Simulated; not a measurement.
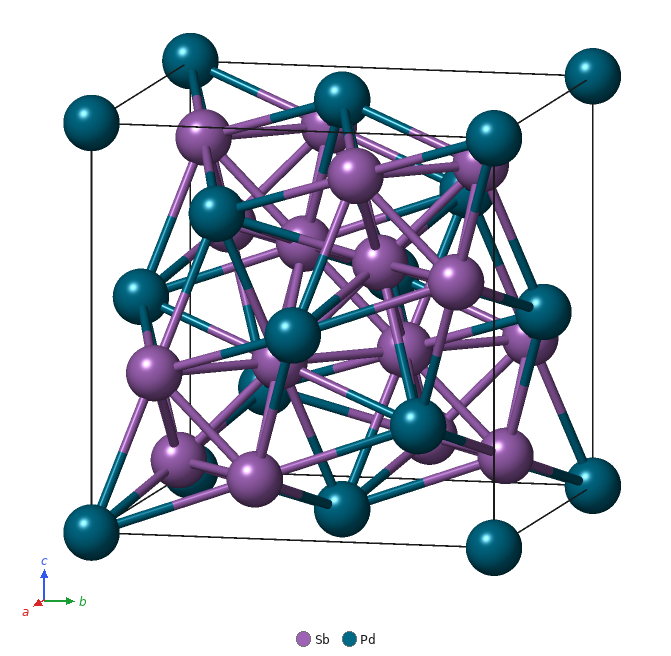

We look at a ball-and-stick model of the crystal slightly off an axis. Thin lines show the conventional unit cell, with boundary atoms drawn in all their periodic places. Cell: a = 8.54 Å, b = 8.54 Å, c = 8.54 Å, α = 90.00°, β = 90.00°, γ = 90.00°.

The cell started as a structure type filled with these elements by a generator (whether the compound takes this form wasn't checked). Earlier steps of the study may have refined or changed the cell and positions. An electronic-structure calculation with the program was run on it.

Summary of the structure:

The formula is Sb$_{2}$Pd. Symmetry: Fd-3m (No. 227), face-centred cubic lattice. The arrangement is known as cubic Laves phase (C15, MgCu₂ type). Content of the cell: 16 Sb, 8 Pd (Z = 8). Sb is coordinated by six Sb and six Pd (about 3.0 Å to Sb, 3.5 Å to Pd). About every Pd there are twelve Sb at about 3.5 Å. The bonds build a three-dimensional framework.

Level of theory: DFT PBE, scalar-relativistic, plane waves, PAW. Settings were E_cut = 420 eV, k-points about 0.16 Å⁻¹ apart, Gaussian smearing of 0.1 eV, no spin polarisation.

Does it come out as a metal, or with a gap?

No gap: in this calculation bands cross the Fermi level.

What does a Bader analysis give?

Sb +0.07 e; Pd -0.14 e.

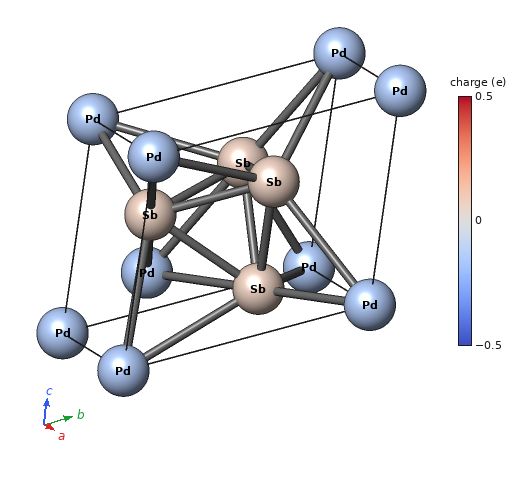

The atoms coloured by those charges. The run's cell of 6 atoms is drawn, so axes and origin can differ from the first picture.

Can this geometry be taken as optimised?

Yes. All forces vanish to within 0.01 eV/Å. The pressure is 0.0 GPa, close to zero.

Timing: the PBE single point behind this (6 atoms in its input) took 59 s of wall time on one thread of Intel Xeon Platinum 8488C (Sapphire Rapids), with a peak memory of 0.76 GiB. Launch command: `dft run input.yaml --threads 1 --pin off --max-ram 2048MiB --backend cpu --events-out ev --progress --plain --runs-dir out`. The host was shared, so the time is rough. The program was a development build.
